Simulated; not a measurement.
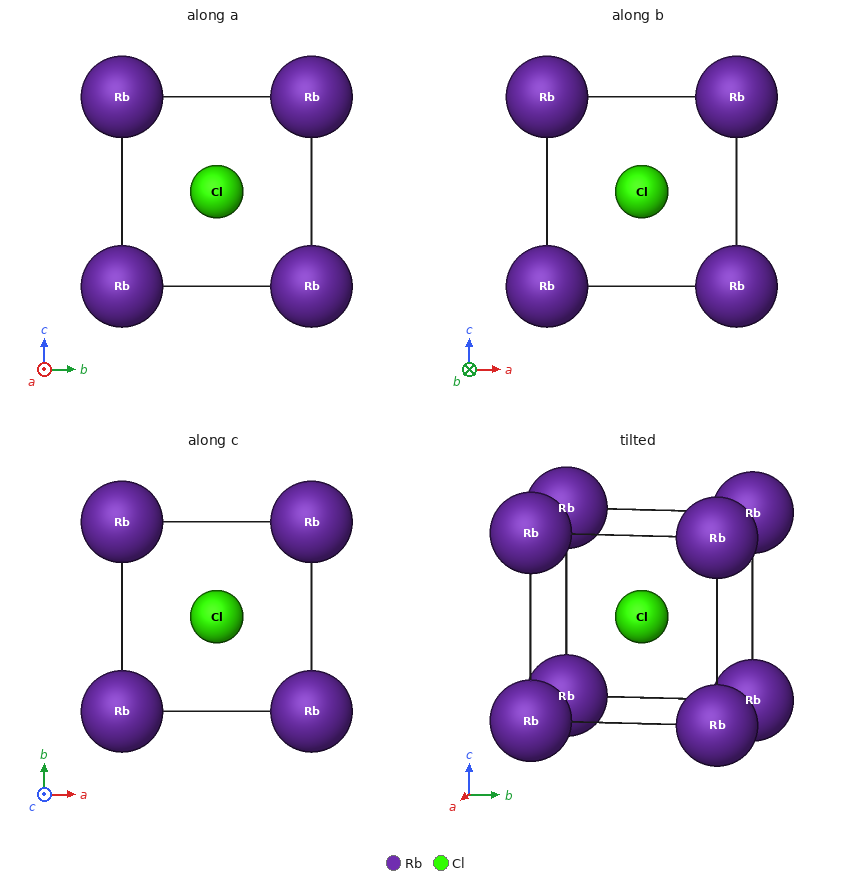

We look at a spheres-only model of the crystal along the a axis, along the b axis, along the c axis and slightly off an axis. One conventional unit cell is framed, with atoms on its boundary repeated.

Lattice parameters: a = 3.932 Å, b = 3.932 Å, c = 3.932 Å, α = 90.00°, β = 90.00°, γ = 90.00°.

Q: Give the atomic positions as a table of Wyckoff sites.

A: Space group Pm-3m (No. 221).
| atom | site | x | y | z |
| --- | --- | --- | --- | --- |
| Rb | 1a | 0.0000 | 0.0000 | 0.0000 |
| Cl | 1b | 0.5000 | 0.5000 | 0.5000 |

The model was built from a structure type filled with these elements by a generator (whether the compound takes this form wasn't checked). Earlier steps of the study may have refined or changed the cell and positions. It was the input of a calculation with the program.

Time and hardware: the run behind this (2 atoms in its input) took 31 s on one NVIDIA H100 GPU, with 2 threads of AMD EPYC 7R13 (Zen 3). The host was shared with other jobs. The program was a development build.
